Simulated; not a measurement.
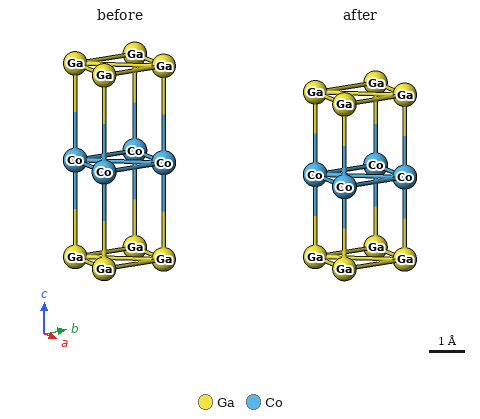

The structure of a crystal of GaCo (a generated structure, set up in P6/mmm) (coarse preliminary run) before (left) and after (right) a relaxation, at one scale.

The picture is a ball-and-stick view of the cell of the calculation, seen slightly off an axis.

The calculation used an electronic-structure code, DFT PBE, scalar-relativistic, plane waves, PAW. Settings: plane-wave cutoff 420 eV; k-point mesh 6 × 6 × 4; occupations gaussian; smearing width 0.1 eV; collinear spin; cell and atoms relaxed; force threshold 0.04 eV/Å; at most 70 steps.

Q: What changed between the two?

A: Over 4 accepted moves (5 points after the start) the energy falls by 131 meV per atom. All forces vanish by symmetry, so only the cell relaxes. The pressure goes from −6.82 to −0.17 GPa. At 1 point the geometry stayed and the basis and grid were re-selected for the new cell (energy shift of 0.9 meV per atom at most each time). The atoms keep their places relative to the cell (all moves are under 0.005 Å). Cell: a = b 2.610 → 2.642 Å (+1.2 %), c 5.658 → 4.812 Å (−15.0 %). Volume −12.8 %. Some distances before and after: Co–Ga 2.829 → 2.406 Å, Co–Co 2.610 → 2.642 Å, Ga–Ga 2.610 → 2.642 Å. The space group stays P6/mmm (No. 191).

Limits of the set-up: the k-point mesh may be coarse for a cell with partly filled bands.

Cost: the PBE cell relaxation behind this (2 atoms in its input) took 14 s (wall time) on one thread of Arm Neoverse V2, with a peak memory of 0.3 GiB. Launch command: `dft run input.yaml --threads 1 --pin off --max-ram 2560MiB --backend cpu --events-out ev --progress --plain --runs-dir out`. The host was shared, so the time is rough. The program was a development build.
